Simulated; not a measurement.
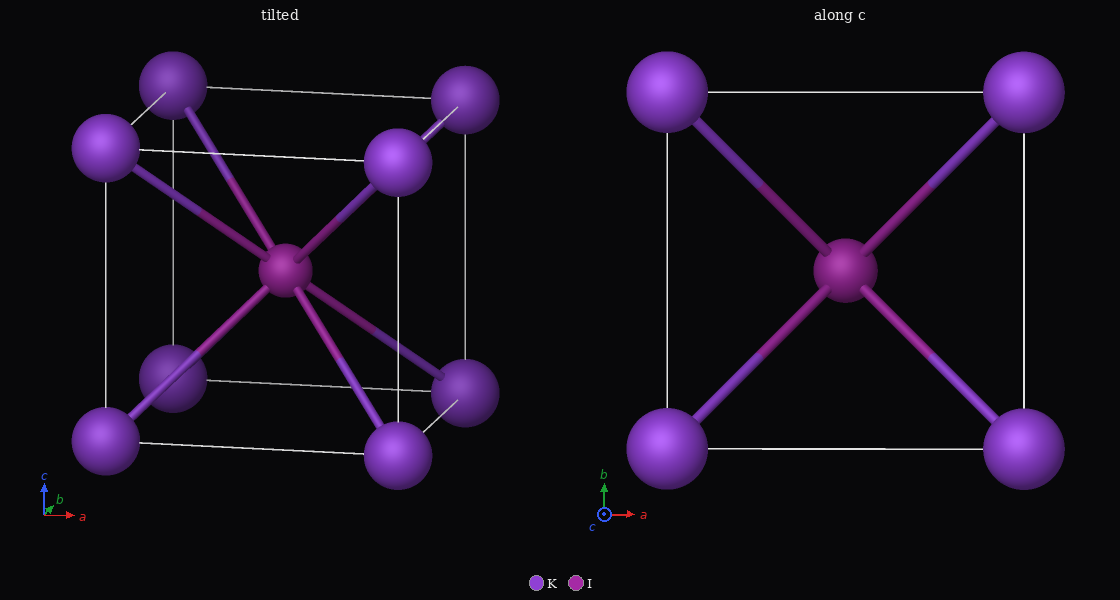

Drawn in the ball-and-stick manner and seen slightly off an axis and along the c axis. The wireframe shows the unit cell.

KI, a = 4.236 Å, b = 4.236 Å, c = 4.238 Å, α = 90.00°, β = 90.00°, γ = 90.05°. Within 0.01 Å the space group is Pm-3m (No. 221), primitive cubic: caesium chloride (CsCl, B2) type. It goes back to a structure type filled with these elements by a generator (whether the compound takes this form wasn't checked). Earlier steps of the study may have refined or changed the cell and positions. It was run through an electronic-structure code as a DFT input.

This one geometry was computed with an electronic-structure code (DFT, plane waves, PAW) at four levels of theory: r2SCAN, LDA, PBE+D3(BJ) and HSE06.

### Which level gives the highest pressure at this volume, and what does that say about its equilibrium volume?

Highest: r2SCAN (0.6 GPa) and HSE06 (0.9 GPa), which points to the largest equilibrium volume. Lowest, with the smallest volume: LDA (-1.3 GPa). Levels within 0.5 GPa of each other can't be told apart.

### How does the band gap change with the level of theory?

LDA: a gap of 3.08 eV, indirect; PBE+D3(BJ): a gap of 3.43 eV, indirect; r2SCAN: a gap of 4.15 eV, indirect; HSE06: a gap of 4.42 eV, indirect.

### Collect the results in a table.

| level | cutoff (eV) | k-mesh of the run's cell | gap (eV) | pressure (GPa) |
| --- | --- | --- | --- | --- |
| r2SCAN | 500 | 6×6×6 | 4.15 | 0.6 |
| LDA | 420 | 6×6×6 | 3.08 | -1.3 |
| PBE+D3(BJ) | 420 | 6×6×6 | 3.43 | 0.0 |
| HSE06 | 420 | 4×4×4 | 4.42 | 0.9 |

Gaps are taken on the k-mesh, the band path or extra points of each run.

Wall time of the runs with 2 atoms in the input: PBE+D3(BJ) single point, 16 s; LDA single point, 17 s; r2SCAN single point, 30 s; HSE06 single point, 4.5 min. They ran on one thread of Arm Neoverse V2. Launch command: `dft run input.yaml --threads 1 --pin off --max-ram 2048MiB --backend cpu --events-out ev --progress --plain --runs-dir out`. The times give a sense of scale, and aren't a controlled comparison. The hosts were shared, so the times are rough. The program was a development build.
